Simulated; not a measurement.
Given this structure, the end point of a relaxation with DFT, revPBE, plane waves (420 eV) with PAW, scalar-relativistic; the starting structure was generated, so it need not be a known form of this composition, written in its standard cell:

Space group P6/mmm (No. 191). a = 4.885 Å, b = 4.885 Å, c = 2.743 Å, α = 90.00°, β = 90.00°, γ = 120.00°
| atom | site | symmetry | x | y | z |
| --- | --- | --- | --- | --- | --- |
| Ta | 1a | 6/mmm | 0.0000 | 0.0000 | 0.0000 |
| Ta | 2d | -6m2 | 0.3333 | 0.6667 | 0.5000 |

Q: What does the kinematic electron diffraction pattern along [102] look like at 200 kV (B = 1 Å²)?

A: The spots form a rectangular net whose two shortest vectors correspond to d = 4.23 Å and 1.82 Å, 90.0° apart. They are 0 -1 0 (itself too weak to see) and -2 1 1. The pattern has symmetry 2mm. Reflections such as 0 1 0, 0 2 0, 0 4 0 are allowed by the space group alone, but for these atoms absent or too weak to see.

Strongest reflections with d > 0.80 Å, one of each family (|F|² from tabulated Gaussian fits of the electron scattering factors, times a small damping for the curvature of the Ewald sphere):

```tsv
hkl	d (Å)	I (strongest = 100)
0 3 0	1.410	100
2 0 -1	1.675	66
2 1 -1	1.381	42
4 -2 -2	0.912	27
2 -1 -1	1.824	20
2 3 -1	0.915	12
```

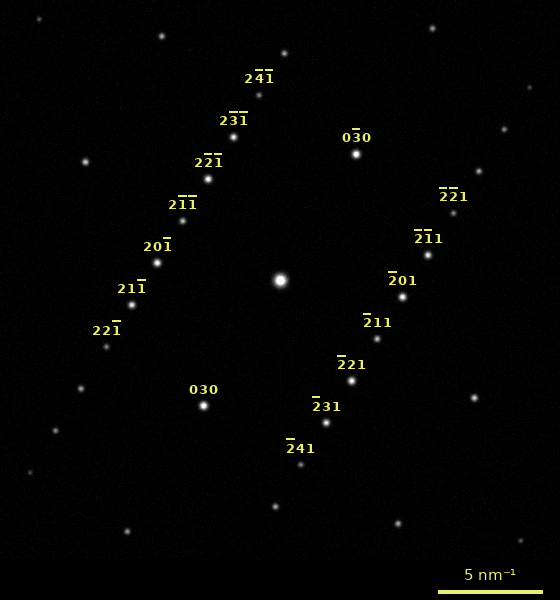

Calculated pattern, seen from the source side with [102] pointing towards the source.

Run time: the revPBE relaxation behind this (3 atoms in its input) took 9.7 s on 2 threads (processor not recorded). The program was a development build.
